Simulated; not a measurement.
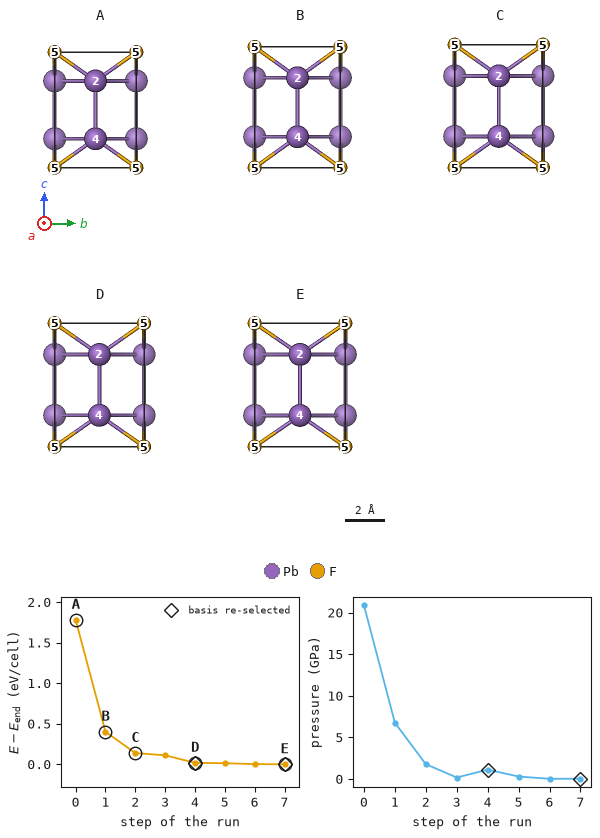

Frames of a relaxation of a crystal of Pb₄F (a generated structure, set up in P4/mmm) (coarse preliminary run), marked on the history of the run. A ball-and-stick model of the cell of the calculation, seen along the a axis.

Theory: DFT PBE, scalar-relativistic, plane waves, PAW.

The input:
```yaml
crystal:
  lattice:
    - [4.2818209, 0.0, 0.0]
    - [0.0, 4.2818209, 0.0]
    - [0.0, 0.0, 6.05540919]
  atoms:
    - { symbol: Pb, position: [0.5, 0.0, 0.25] }
    - { symbol: Pb, position: [0.0, 0.5, 0.75] }
    - { symbol: Pb, position: [0.5, 0.0, 0.75] }
    - { symbol: Pb, position: [0.0, 0.5, 0.25] }
    - { symbol: F, position: [0.0, 0.0, 0.0] }
basis:
  ecutwfc: 420
kpoints:
  mp_grid: { grid: [4, 4, 4] }
hamiltonian:
  xc: pbe
scf:
  occupations: { method: gaussian, width: 0.1 }
  lower_state_search: "off"
output:
  forces: true
  stress: true
  eigenvalues: true
relax:
  adjacent_minimum: "off"
  f_tol: 0.04
  max_steps: 70
  cell: { stress_tol: 0.4 }
```

Run as
```bash
dft run input.yaml --threads 1 --pin off --max-ram 2048MiB --backend cpu --events-out ev --progress --plain --runs-dir out
```

Question: What happens along the run?

Answer: The largest moves relative to the cell, 0.018 Å, are those of Pb1, Pb2, Pb3 and Pb4. Pb1 goes along +c. F stays in place. The volume changes by +31.6 %, with a = b 4.282 → 4.754 Å (+11.0 %), c 6.055 → 6.468 Å (+6.8 %). Near-neighbour distances that change, for instance: Pb1–Pb4 3.028 → 3.361 Å, Pb1–F5 2.622 → 2.885 Å, Pb1–Pb3 3.028 → 3.270 Å, Pb1–Pb3 (another image) 3.028 → 3.198 Å. The space group stays P4/mmm (No. 123). The energy falls by 1.782 eV per cell of the calculation in 5 accepted moves (7 points after the start). The largest force component goes from 0.61 to 0.0028 eV/Å. Pressure: 20.87 GPa at the start and 0.04 GPa at the end. The SCF was repeated twice at an unchanged geometry on a basis and grid sized afresh for the cell, which shifted the energy by 93.4 meV per cell of the calculation at most. Energy changes below include the shifts from bases selected anew. From step 0 to 1: Pb atoms move most (0.04 Å), volume +15.0 %, energy −1.380 eV per cell of the calculation. From step 1 to 2: volume +8.0 %, energy −0.263 eV per cell of the calculation. From step 2 to 4: volume +3.0 %, energy −0.121 eV per cell of the calculation. From step 4 to 7: volume +2.9 %, energy −18.5 meV per cell of the calculation.

| step | E − E(0), meV/atom | largest force component, eV/Å | pressure, GPa | volume, Å³/atom | note |
| --- | --- | --- | --- | --- | --- |
| 0 | 0.00 | 0.6107 | 20.87 | 22.204 |  |
| 1 | -275.97 | 0.0345 | 6.77 | 25.544 |  |
| 2 | -328.54 | 0.0062 | 1.79 | 27.582 |  |
| 3 | -333.97 | 0.0037 | 0.19 | 28.420 |  |
| 4 | -352.65 | 0.0031 | 1.13 | 28.420 | same geometry, new basis |
| 5 | -353.54 | 0.0949 | 0.31 | 29.176 |  |
| 6 | -355.70 | 0.0028 | 0.03 | 29.231 |  |
| 7 | -356.35 | 0.0028 | 0.04 | 29.231 | same geometry, new basis |

Run time: the PBE cell relaxation behind this (5 atoms in its input) took 52 s of wall time on one thread of Intel Xeon Platinum 8488C (Sapphire Rapids), with a peak memory of 0.47 GiB. The host was shared with other jobs. The program was a development build.
